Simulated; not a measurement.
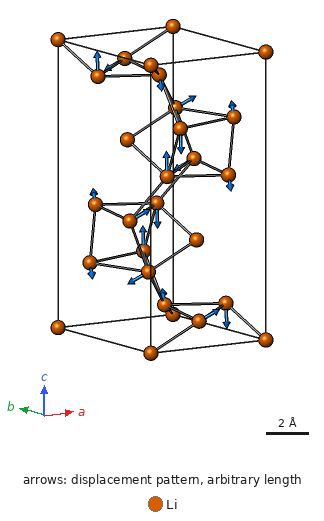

One vibrational mode of crystalline Li (a generated structure) at the zone centre. Displacements are drawn as blue arrows; their common scale and sign are arbitrary. The picture is a ball-and-stick view of the conventional cell (3 times the calculation's cell), seen from a free direction. Lengths and directions refer to the drawn axes.

Method: DFT PBE, scalar-relativistic, plane waves, PAW.

Input file:
```yaml
crystal:
  lattice:
    - [2.9215994208, 1.6867862121, 4.8609878154]
    - [-2.9215994208, 1.6867862121, 4.8609878154]
    - [0.0, -3.3735724241, 4.8609878155]
  atoms:
    - { symbol: Li, position: [0.5183669092, 0.0812076006, 0.672853409] }
    - { symbol: Li, position: [0.672853409, 0.5183669092, 0.0812076006] }
    - { symbol: Li, position: [0.0812076006, 0.672853409, 0.5183669092] }
    - { symbol: Li, position: [0.4816330908, 0.9187923994, 0.327146591] }
    - { symbol: Li, position: [0.327146591, 0.4816330908, 0.9187923994] }
    - { symbol: Li, position: [0.9187923994, 0.327146591, 0.4816330908] }
    - { symbol: Li, position: [0.0, 0.0, 0.0] }
basis:
  ecutwfc: 420
kpoints:
  mp_grid: { grid: [12, 12, 12] }
hamiltonian:
  xc: pbe
scf:
  occupations: { method: fermi_dirac, width: 0.15 }
output:
  eigenvalues: true
phonons:
  method: dfpt
  eigenvectors: true
```

Launched with:
```bash
dft run input.yaml --threads 1 --pin off --max-ram 2560MiB --backend cpu --events-out ev --progress --plain --runs-dir out
```

The frequencies depend somewhat on the k-mesh and the smearing.

### What mode is this, and where does it lie in the spectrum?

This is the E_g mode (doubly degenerate; one member of the set is drawn) at 27.8 meV, optical level 5 of 12, counted from below, Raman-active by symmetry. The Li (3a) atoms stay at rest; atoms of one kind move against one another, with no net shift of their sublattice.

The PBE phonon run behind this took 15 min (wall time) on one thread of Intel Xeon 6975P-C (Granite Rapids), with a peak memory of 2.2 GiB. The host was shared, and the program was a development build.
